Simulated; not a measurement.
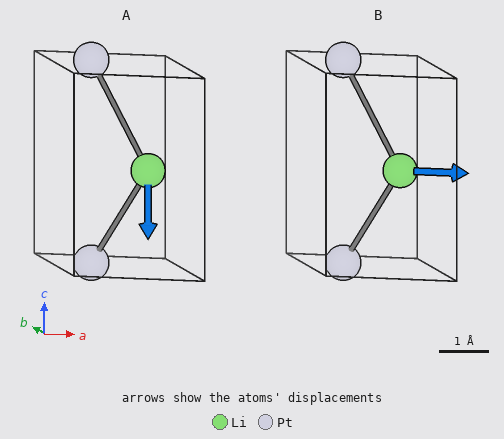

Modes of a crystal of LiPt (a generated structure), space group P-6m2 (No. 187), at the zone centre (one member of each degenerate set). The blue arrows are the displacements of the atoms (eigenvector over the root of the mass), of arbitrary overall length and sign. The picture is a ball-and-stick view of the cell of the calculation, seen slightly off an axis.

All numbers below come from DFT PBE, scalar-relativistic, plane waves, PAW.

The frequencies depend somewhat on the k-mesh and the smearing.

Give the symmetry species and the selection rules of each.

Answer. A is A₂″, infrared-active by symmetry (413 cm⁻¹). B is E′, infrared- and Raman-active by symmetry (197 cm⁻¹). In a metal the free carriers screen the infrared response.

The PBE phonon run behind this needed 3.1 min of wall time on one thread of Arm Neoverse V2, with a peak memory of 1.5 GiB. The host was shared with other jobs. The program was a development build.
